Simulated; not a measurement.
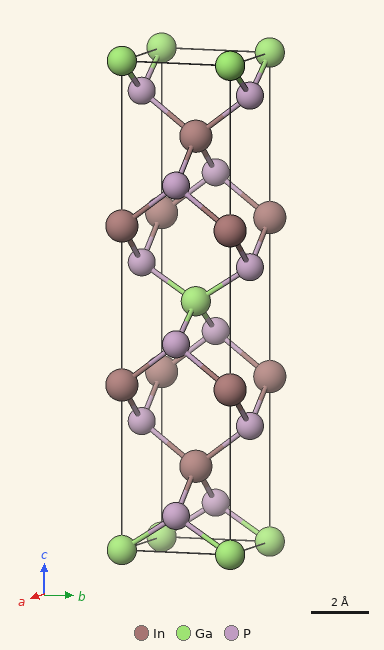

We look at a ball-and-stick model of the crystal slightly off an axis. The box is the conventional unit cell; atoms on or close to its faces, edges and corners are drawn wherever they repeat. Cell: a = 4.10 Å, b = 4.10 Å, c = 17.52 Å, α = 90.00°, β = 90.00°, γ = 90.00°.

The structure was taken from a structure type filled with these elements by a generator (whether the compound takes this form wasn't checked). Earlier steps of the study, as a rule a relaxation of our own, may have changed the cell and positions, so they can lie some per cent off the listed ones. An electronic-structure calculation with the program was run on it.

Question: Summary of the structure:

Answer: The formula is In2GaP3. It belongs to space group I-4m2 (No. 119) and has a body-centred tetragonal lattice. Cell content 4 In, 2 Ga, 6 P; Z = 2. Each In atom has four P in a tetrahedral arrangement at about 2.6 Å around it. Each Ga has four P in a tetrahedral arrangement at about 2.4 Å. P takes two kinds of site: 4f with two In and two Ga in a tetrahedral arrangement (about 2.6 Å to In, 2.4 Å to Ga); 2d with four In in a tetrahedral arrangement at about 2.6 Å. The bonds build a three-dimensional framework.

The calculation used DFT PBE, scalar-relativistic, plane waves, PAW, with a 420 eV plane-wave basis, k-points about 0.22 Å⁻¹ apart, Gaussian smearing of 0.02 eV, no spin polarisation.

Question: Does it come out as a metal, or with a gap?

Answer: A semiconductor at this level, with a gap of 0.62 eV, direct.

Question: How are the electrons shared out in a Bader analysis?

Answer: In +0.88 e; Ga +0.84 e; P -0.89 to -0.85 e.

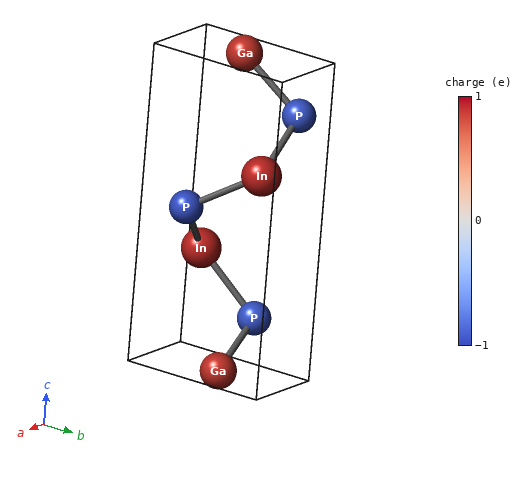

The atoms coloured by those charges. The run's cell of 6 atoms is drawn in a reduced setting, so axes and origin can differ from the first picture.

Question: Is the structure relaxed at this level of theory?

Answer: Yes. All forces vanish to within 0.01 eV/Å. The pressure is 0.0 GPa, close to zero.

Time and hardware: the PBE single point behind this (6 atoms in its input) took 83 s (wall time) on 4 threads of Arm Neoverse V2, with a peak memory of 1.3 GiB. Launch command: `dft run input.yaml --threads 4 --pin off --max-ram 8192MiB --backend cpu --events-out ev --progress --plain --runs-dir out`. The host was shared with other jobs. The program was a development build.
